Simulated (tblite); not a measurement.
**MoSe2: single-point calculation**

The run: single-point calculation of MoSe2 (R3m, 3 atoms in the cell). Method and program: with the settings of its input (tblite 0.8.0).

The structure was built on a prototype by a generator. The run did not end well. The geometry comes from this level: r2scan-rvv10.

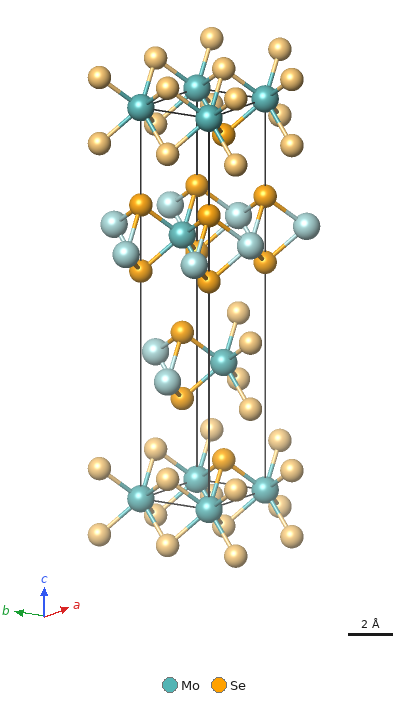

The structure as given in the input (ball-and-stick view of the cell 3 times as large as that of the calculation, set on its symmetry axes, seen at an oblique angle; neighbours outside the cell are drawn fainter). Near neighbours in the crystal (not all of them lie inside the picture): Mo has 6 Se at 2.53 Å; Se has 3 Mo at 2.53 Å.

### Input
```python
import json
from ase import Atoms
from ase.build import make_supercell
from ase.units import Bohr, GPa, Hartree
from tblite.interface import Calculator

atoms = Atoms(['Mo', 'Se', 'Se'],
              cell=[[1.654156, 0.955027, 6.533124], [-1.654156, 0.955027, 6.533124], [-0.0, -1.910055, 6.533124]],
              scaled_positions=[[-2.2e-05, -2.2e-05, -2.2e-05], [0.417829, 0.417829, 0.417829], [0.248859, 0.248859, 0.248859]],
              pbc=True)
cluster = make_supercell(atoms, [[0, 3, -3], [3, -3, 0], [-1, -1, -1]])
calc = Calculator('GFN2-xTB', cluster.numbers, cluster.positions / Bohr, lattice=cluster.cell[:] / Bohr, periodic=cluster.pbc)
calc.set('temperature', 0.02 / Hartree)
calc.set('max-iter', 2)
res = calc.singlepoint()
levels = res.get('orbital-energies') * Hartree
nv = round(res.get('orbital-occupations').sum() / 2)
cells = len(cluster) // len(atoms)
out = {'energy_per_cell': res.get('energy') * Hartree / cells, 'homo': levels[nv - 1], 'lumo': levels[nv],
       'stress': (-res.get('virial') * Hartree / cluster.get_volume() / GPa).tolist(), 'charges': res.get('charges')[:len(atoms)].tolist(), 'electrons': 2 * nv / cells}
json.dump(out, open('results.json', 'w'))
for key, value in out.items():
    print(key, value)
```

Command:
```bash
python run.py
```

### Output
```
------------------------------------------------------------
  cycle        total energy    energy error   density error
------------------------------------------------------------
      1     -216.9158146329  -2.1766834E+02   4.2199709E-01
      2     -147.9789972053   6.8936817E+01   1.1124294E+00
------------------------------------------------------------

 total:                                   7.195 sec
tblite.exceptions.TBLiteRuntimeError: SCF not converged in 2 cycles
```

### Outcome

- outcome: not converged
- space group (tolerance 0.01 Å): R3m (160)
- hardware: 1 thread of Arm Neoverse V1, 24 GiB of memory available, shared host
- wall time: 8 s
- peak memory: 0.16 GiB

### Diagnosis

Some settings of this run were drawn to be unusual or wrong. The run did not converge. Its last values aren't those of a finished run.
